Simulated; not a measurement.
System: LiF, space group Fm-3m (No. 225) (cell built by us, not taken from a database).

Input file:
```
crystal:
  lattice:
    - [0.0, 2.0339591442, 2.0339591442]
    - [2.0339591442, 0.0, 2.0339591442]
    - [2.0339591442, 2.0339591442, 0.0]
  atoms:
    - { symbol: Li, position: [0.5, 0.5, 0.5] }
    - { symbol: F, position: [0.0, 0.0, 0.0] }
basis:
  ecutwfc: 420
kpoints:
  mp_grid: { grid: [12, 12, 12] }
hamiltonian:
  xc: pbe
scf:
  occupations: { method: fixed }
output:
  eigenvalues: true
phonons:
  method: dfpt
  dielectric: true
  rigid_motions: translations
  eigenvectors: true
  qmesh: [4, 4, 4]
  temperatures: { t_max: 1000, t_step: 100 }
  qpath:
    path:
      - [[0.0, 0.0, 0.0], [0.5, 0.0, 0.5], [0.625, 0.25, 0.625]]
      - [[0.375, 0.375, 0.75], [0.0, 0.0, 0.0], [0.5, 0.5, 0.5], [0.5, 0.25, 0.75], [0.5, 0.0, 0.5]]
    npoints: 8
```

Run as:
```bash
dft run input.yaml --threads 1 --pin off --max-ram 2560MiB --backend cpu --events-out ev --progress --plain --runs-dir out
```

Computed with an electronic-structure code: harmonic phonon frequencies at the irreducible points of a q mesh with atoms at rest in the given cell, q in fractions of the reciprocal cell vectors, no long-range term at q = 0, imaginary frequencies are negative, the first points where there are many; plane waves with PAW datasets. Level: PBE, no spin polarisation.

- wave cutoff: 420 eV
- k mesh: 12×12×12
- occupations: fixed
- pressure: 0 GPa
- phonon method: linear response
- q mesh: 4×4×4

What does the calculation give for the phonon frequencies at several wave vectors (in fractions of the reciprocal vectors of the given cell)?

No frequency is imaginary, so the structure is stable to these displacements at the wave vectors computed. The highest mode among the wave vectors computed lies at 603.2 cm⁻¹, at (0 0 0.25) (at the zone centre itself the field of polar modes is left out).

```json
{"at": "(0 0 0)", "frequency (cm⁻¹)": "0.0"}
{"at": "(0 0 0)", "frequency (cm⁻¹)": "0.0"}
{"at": "(0 0 0)", "frequency (cm⁻¹)": "0.0"}
{"at": "(0 0 0)", "frequency (cm⁻¹)": "265.9"}
{"at": "(0 0 0)", "frequency (cm⁻¹)": "265.9"}
{"at": "(0 0 0)", "frequency (cm⁻¹)": "265.9"}
{"at": "(0 0 0.25)", "frequency (cm⁻¹)": "130.2"}
{"at": "(0 0 0.25)", "frequency (cm⁻¹)": "130.2"}
{"at": "(0 0 0.25)", "frequency (cm⁻¹)": "250.2"}
{"at": "(0 0 0.25)", "frequency (cm⁻¹)": "265.8"}
{"at": "(0 0 0.25)", "frequency (cm⁻¹)": "265.8"}
{"at": "(0 0 0.25)", "frequency (cm⁻¹)": "603.2"}
{"at": "(0 0 -0.5)", "frequency (cm⁻¹)": "192.6"}
{"at": "(0 0 -0.5)", "frequency (cm⁻¹)": "192.6"}
{"at": "(0 0 -0.5)", "frequency (cm⁻¹)": "259.1"}
{"at": "(0 0 -0.5)", "frequency (cm⁻¹)": "259.1"}
{"at": "(0 0 -0.5)", "frequency (cm⁻¹)": "371.2"}
{"at": "(0 0 -0.5)", "frequency (cm⁻¹)": "578.0"}
{"at": "(0 0.25 0.25)", "frequency (cm⁻¹)": "174.9"}
{"at": "(0 0.25 0.25)", "frequency (cm⁻¹)": "174.9"}
{"at": "(0 0.25 0.25)", "frequency (cm⁻¹)": "236.5"}
{"at": "(0 0.25 0.25)", "frequency (cm⁻¹)": "285.6"}
{"at": "(0 0.25 0.25)", "frequency (cm⁻¹)": "285.6"}
{"at": "(0 0.25 0.25)", "frequency (cm⁻¹)": "537.9"}
{"at": "(0 0.25 -0.5)", "frequency (cm⁻¹)": "217.7"}
{"at": "(0 0.25 -0.5)", "frequency (cm⁻¹)": "252.6"}
{"at": "(0 0.25 -0.5)", "frequency (cm⁻¹)": "284.1"}
{"at": "(0 0.25 -0.5)", "frequency (cm⁻¹)": "313.0"}
{"at": "(0 0.25 -0.5)", "frequency (cm⁻¹)": "339.1"}
{"at": "(0 0.25 -0.5)", "frequency (cm⁻¹)": "484.3"}
{"at": "(0 0.25 -0.25)", "frequency (cm⁻¹)": "183.6"}
{"at": "(0 0.25 -0.25)", "frequency (cm⁻¹)": "258.2"}
{"at": "(0 0.25 -0.25)", "frequency (cm⁻¹)": "265.0"}
{"at": "(0 0.25 -0.25)", "frequency (cm⁻¹)": "304.7"}
{"at": "(0 0.25 -0.25)", "frequency (cm⁻¹)": "324.9"}
{"at": "(0 0.25 -0.25)", "frequency (cm⁻¹)": "522.7"}
{"at": "(0 -0.5 -0.5)", "frequency (cm⁻¹)": "239.4"}
{"at": "(0 -0.5 -0.5)", "frequency (cm⁻¹)": "239.4"}
{"at": "(0 -0.5 -0.5)", "frequency (cm⁻¹)": "306.8"}
{"at": "(0 -0.5 -0.5)", "frequency (cm⁻¹)": "306.8"}
{"at": "(0 -0.5 -0.5)", "frequency (cm⁻¹)": "327.2"}
{"at": "(0 -0.5 -0.5)", "frequency (cm⁻¹)": "443.7"}
{"at": "(0.25 -0.5 -0.25)", "frequency (cm⁻¹)": "256.5"}
{"at": "(0.25 -0.5 -0.25)", "frequency (cm⁻¹)": "297.5"}
{"at": "(0.25 -0.5 -0.25)", "frequency (cm⁻¹)": "297.5"}
{"at": "(0.25 -0.5 -0.25)", "frequency (cm⁻¹)": "345.7"}
{"at": "(0.25 -0.5 -0.25)", "frequency (cm⁻¹)": "375.7"}
{"at": "(0.25 -0.5 -0.25)", "frequency (cm⁻¹)": "375.7"}
```

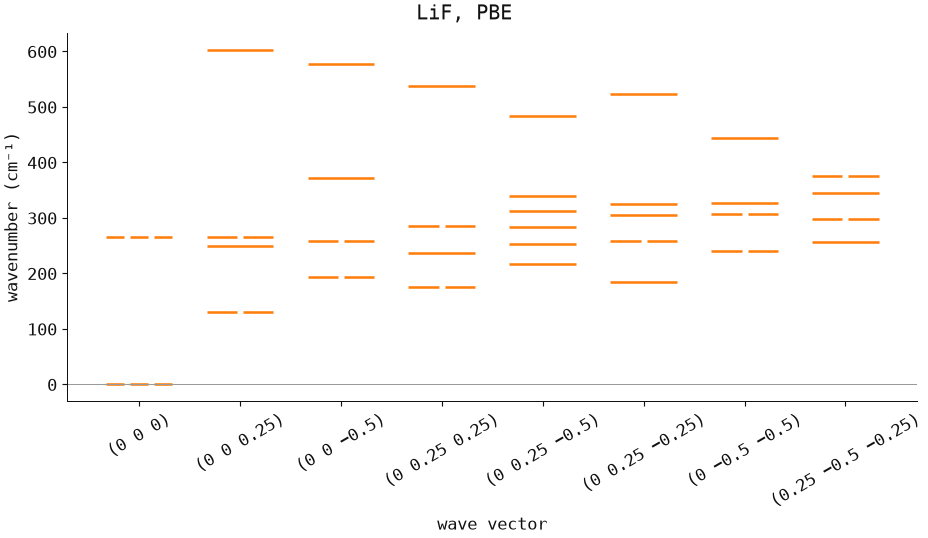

Imaginary frequencies are drawn as negative.

Time and hardware: the PBE phonon run behind this took 2.2 min of wall time on one thread of Arm Neoverse V2, with a peak memory of 0.85 GiB. The host was shared, and the program was a development build.
